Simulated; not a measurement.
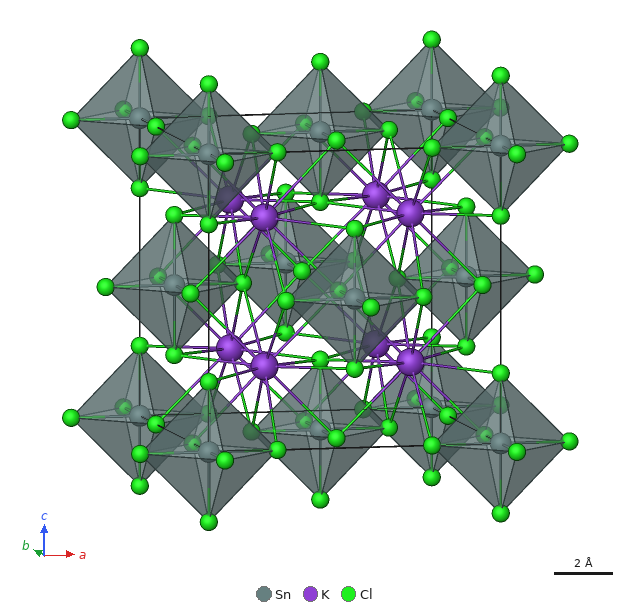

The figure gives a polyhedral picture of the atoms, viewed slightly off an axis. The wireframe shows the conventional unit cell. A few atoms beyond the faces are included. Cell: a = 10.36 Å, b = 10.36 Å, c = 10.36 Å, α = 90.00°, β = 90.00°, γ = 90.00°.

This is a generated cell, made by putting these elements into a known structure type (the compound may or may not exist in this form), not relaxed. An electronic-structure calculation with the program was run on it.

Question: What can be read from this drawing?

Answer: Composition: K₂SnCl₆. It belongs to space group Fm-3m (No. 225) and has a face-centred cubic lattice. One cell contains 8 K, 4 Sn, 24 Cl, 36 atoms in all. The polyhedra are SnCl6 octahedra; they share no atoms with one another. Each Sn has six Cl in an octahedral arrangement at about 2.4 Å. Each K atom is coordinated by twelve Cl in a cuboctahedral arrangement at about 3.7 Å. About every Cl there are four K and one Sn in a distorted square pyramidal arrangement (about 3.7 Å to K, 2.4 Å to Sn). With all bonds counted the structure is a three-dimensional framework. Leaving out the bonds to K, what remains is separate SnCl6 groups.

Method used: DFT, PAW plane waves, PBE. It ran with a cutoff energy of 420 eV, k-points about 0.21 Å⁻¹ apart, cold smearing of 0.26 eV, no spin polarisation.

Question: Does it come out as a metal, or with a gap?

Answer: A semiconductor at this level, with a gap of 2.82 eV on the k-mesh.

Question: What net charge does each kind of atom have (Bader)?

Answer: K +0.90 e; Sn +2.01 e; Cl -0.64 e.

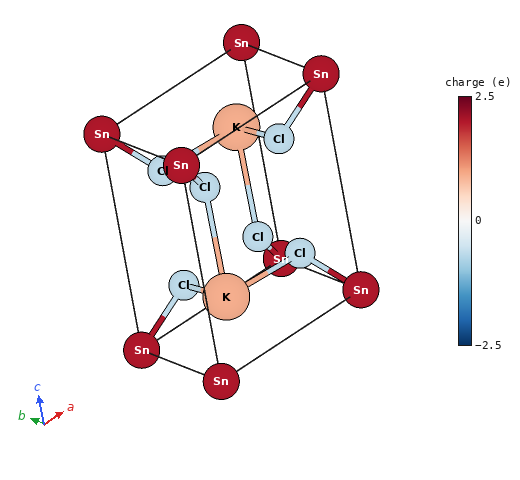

The atoms coloured by those charges. The run's cell of 9 atoms is drawn, so axes and origin can differ from the first picture.

Question: Are forces and stress small enough to call this relaxed?

Answer: No. The largest force is 0.44 eV/Å, on Cl. The pressure is 0.8 GPa, so the cell would expand.

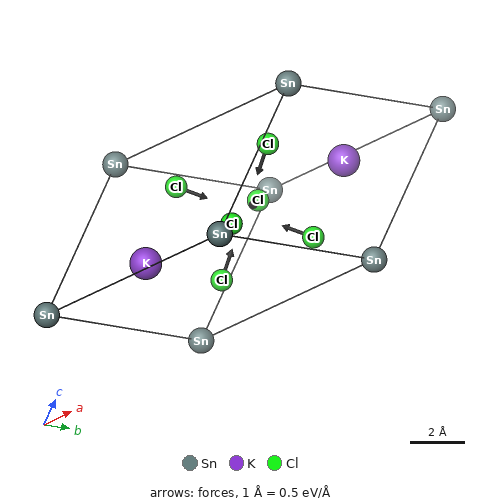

The forces as arrows. The run's cell of 9 atoms is drawn, so axes and origin can differ from the first picture.

Cost: the run behind this (9 atoms in its input) took 78 s of wall time on one thread (processor not recorded). The program was a development build.
